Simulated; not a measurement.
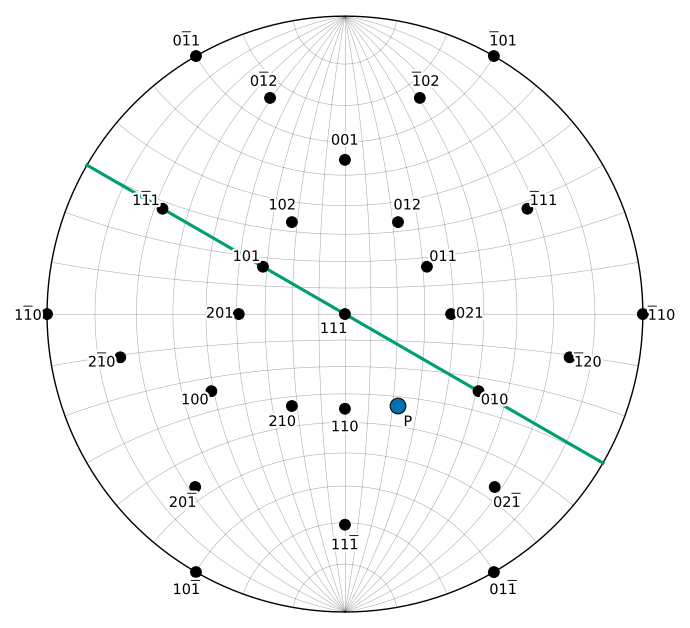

Stereographic projection of plane normals (upper hemisphere) centred on (1 1 1). Crystal: Mg2Si, the input geometry of an electronic-structure calculation (not necessarily at equilibrium); the starting structure was generated, so it need not be a known form of this composition. All values are computed from the atomic coordinates in the standard setting (tolerance 0.002 Å).

a = 6.338 Å, b = 6.338 Å, c = 6.338 Å, α = 90.00°, β = 90.00°, γ = 90.00°.

### Index the pole marked P.

P is (1 2 0), 39.2° from the centre.

### Which zone does the coloured great circle trace?

The zone [1 0 −1]: its poles satisfy h − l = 0.

### What is the angle between the normals of (0 1 0) and (1 0 −1), and what are their d_hkl = 1/|g|?

90.0°; d = 6.338 Å and 4.482 Å.

Time and hardware: the HSE06 single point behind this (3 atoms in its input) took 26 s on 4 threads (processor not recorded). The program was a development build.
